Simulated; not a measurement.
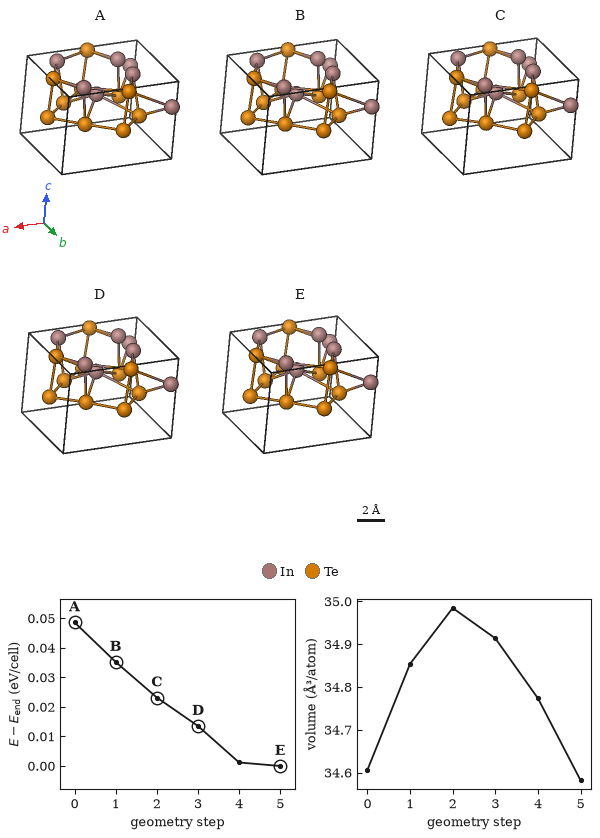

Frames of a relaxation of a crystal of In₃Te₄ (a generated structure, set up in Cm), marked on the history of the run. Style: ball-and-stick. Shown: the conventional cell (2 times the calculation's cell), from a free direction. Lengths and directions refer to the drawn axes.

Computed with DFT PBE, scalar-relativistic, plane waves, PAW. Settings: plane-wave cutoff 420 eV; k-point mesh 6 × 6 × 6; occupations gaussian; smearing width 0.1 eV; no spin polarisation; cell and atoms relaxed; force threshold 0.01 eV/Å; at most 80 steps.

### What happens along the run?

The run was cut off at its time limit before it had confirmed the relaxation, so the last structure need not be the relaxed one. An In atom moves most relative to the cell: 0.13 Å along [2 0 3]. By element the largest moves are In 0.13 Å, Te 0.09 Å. The drawn cell changes as follows: a 8.819 → 8.612 Å (−2.4 %), b 8.851 → 8.725 Å (−1.4 %), c 6.234 → 6.477 Å (+3.9 %), β 95.3° → 95.8°; the volume changes by −0.1 %. Some distances before and after: In–Te 3.884 → 3.636 Å, Te–Te 3.129 → 3.287 Å, In–Te 3.282 → 3.433 Å, Te–Te 3.114 → 3.200 Å. Among the angles between lasting bonds that change: In–Te–In 76.4° → 71.4°, In–Te–In 150.4° → 153.8°, Te–In–Te 150.4° → 153.8°. The space group stays Cm (No. 8). After 5 geometry steps the energy has fallen by 48.7 meV per cell of the calculation. Largest force component: 0.13 eV/Å at the start, 0.08 eV/Å at the end. Pressure: 0.23 GPa at the start and 0.03 GPa at the end. From step 0 to 1: a Te atom moves most (0.05 Å), volume +0.7 %, energy −13.4 meV per cell of the calculation. From step 1 to 2: a Te atom moves most (0.12 Å), volume +0.4 %, energy −12.0 meV per cell of the calculation. From step 2 to 3: a Te atom moves most (0.05 Å), volume −0.2 %, energy −9.6 meV per cell of the calculation. From step 3 to 5: a Te atom moves most (0.07 Å), volume −0.9 %, energy −13.6 meV per cell of the calculation.

```
step  E − E(0), meV/atom  largest force component, eV/Å  pressure, GPa  volume, Å³/atom
   0                0.00                         0.1293           0.23           34.607
   1               -1.92                         0.0724          -0.03           34.854
   2               -3.64                         0.1209          -0.20           34.985
   3               -5.02                         0.0584          -0.15           34.914
   4               -6.78                         0.0343          -0.12           34.774
   5               -6.95                         0.0796           0.03           34.582
```

A run of the PBE cell relaxation behind this (7 atoms in its input) was stopped at its time limit after 6.4 min of wall time on one thread of Intel Xeon 6975P-C (Granite Rapids), with a peak memory of 0.99 GiB. Launch command: `dft run input.yaml --threads 1 --pin off --max-ram 2560MiB --backend cpu --events-out ev --progress --plain --runs-dir out`. The host was shared, so the time is rough. The program was a development build.
